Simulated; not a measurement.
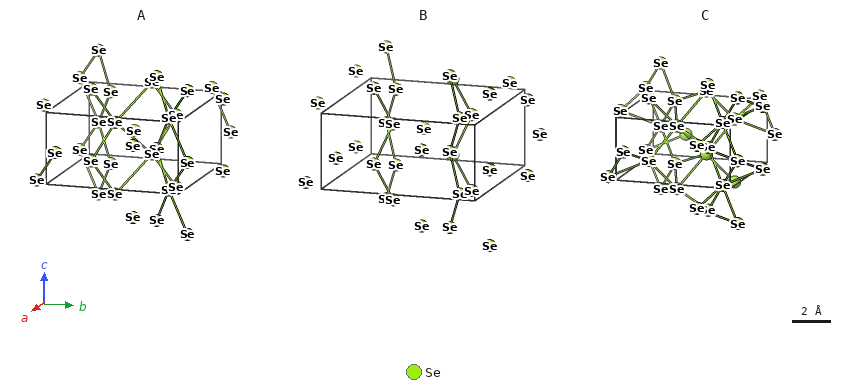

3 geometries from one relaxation of crystalline Se (a generated structure, set up in P4_32_12) (coarse preliminary run), in shuffled order. The picture is a ball-and-stick view of the cell of the calculation, seen slightly off an axis.

Theory: DFT PBE, scalar-relativistic, plane waves, PAW. Settings: plane-wave cutoff 420 eV; k-point mesh 4 × 4 × 6; occupations gaussian; smearing width 0.1 eV; no spin polarisation; cell and atoms relaxed; force threshold 0.04 eV/Å; at most 70 steps.

**Order the frames from highest to lowest energy.**

C, A, B. They are steps 0, 9, 23, at +1276 meV per atom, +91.8 meV per atom relative to the last. After 19 accepted moves (23 points after the start) the energy has fallen by 1276 meV per atom. Largest force component: 1.6 eV/Å at the start, 0.0069 eV/Å at the end. Pressure: 55.32 GPa at the start and 0.13 GPa at the end. The line search rejected the trial steps at points 6, 13 of the run, counted from 0. The SCF was repeated twice at an unchanged geometry on a basis and grid sized afresh for the cell, which shifted the energy by 27.1 meV per atom at most. The largest moves relative to the cell, 0.60 Å, are those of Se atoms. The drawn cell changes as follows: a = b 6.448 → 8.684 Å (+34.7 %), c 3.467 → 4.187 Å (+20.8 %); the volume changes by +119.0 %. Among the contacts that change: Se–Se 2.488 → 4.160 Å, Se–Se 2.329 → 3.811 Å, Se–Se 2.427 → 2.388 Å. Near contacts open: Se–Se (2.33 → 3.81 Å), Se–Se (2.49 → 4.16 Å). Among the angles between lasting bonds that change: Se–Se–Se 91.2° → 122.5°. The space group stays P4_32_12 (No. 96). The run took 17 min on 1 thread of Arm Neoverse V1, on a shared host, peak memory 0.69 GiB.
